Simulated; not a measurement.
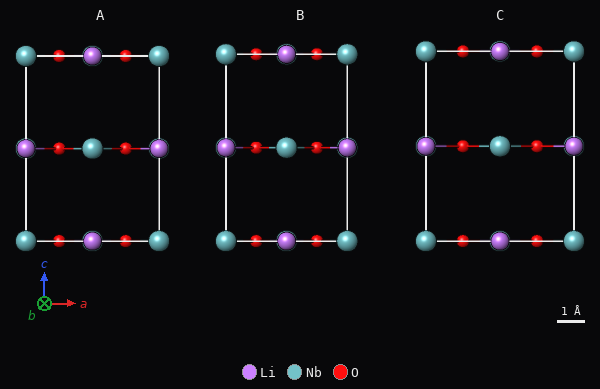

3 geometries from one relaxation of a crystal of LiNbO2 (a generated structure, set up in Fmmm) (coarse preliminary run), in shuffled order. A ball-and-stick model of the conventional cell (4 times the calculation's cell), seen along the b axis. Lengths and directions refer to the drawn axes.

Computed with DFT PBE, scalar-relativistic, plane waves, PAW. Settings: plane-wave cutoff 420 eV; k-point mesh 6 × 6 × 6; occupations gaussian; smearing width 0.1 eV; no spin polarisation; cell and atoms relaxed; force threshold 0.04 eV/Å; at most 70 steps.

Put them in the order of the run, from the start to the converged end.

B, A, C. They are steps 0, 2, 10, at +2.699 eV per cell of the calculation, +0.688 eV per cell of the calculation relative to the last. No atom moves by more than 0.005 Å relative to the cell. Cell: a 4.623 → 5.642 Å (+22.0 %), b 6.715 → 5.648 Å (−15.9 %), c 7.119 → 7.228 Å (+1.5 %). Volume +4.2 %. Some distances before and after: Li–Nb 3.358 → 2.824 Å, Li–Nb 2.312 → 2.821 Å, Nb–O 2.038 → 1.996 Å, Li–O 2.038 → 1.996 Å. Bond angles that change, for instance: O–Nb–O 110.9° → 90.1°, Li–O–Nb 110.9° → 90.1°, O–Nb–O 69.1° → 89.9°. The space group (tolerance 0.01 Å) goes from Fmmm (No. 69) to I4/mmm (No. 139). After 8 accepted moves (10 points after the start) the energy has fallen by 2.699 eV per cell of the calculation. All forces vanish by symmetry, so only the cell relaxes. Pressure: 0.78 GPa at the start and 0.17 GPa at the end. At 2 points the geometry stayed and the basis and grid were re-selected for the new cell (energy shift of 0.126 eV per cell of the calculation at most each time).

Cost: the PBE cell relaxation behind this (4 atoms in its input) needed 32 s on one thread of Arm Neoverse V2, with a peak memory of 0.36 GiB. Launch command: `dft run input.yaml --threads 1 --pin off --max-ram 2560MiB --backend cpu --events-out ev --progress --plain --runs-dir out`. The host was shared, and the program was a development build.
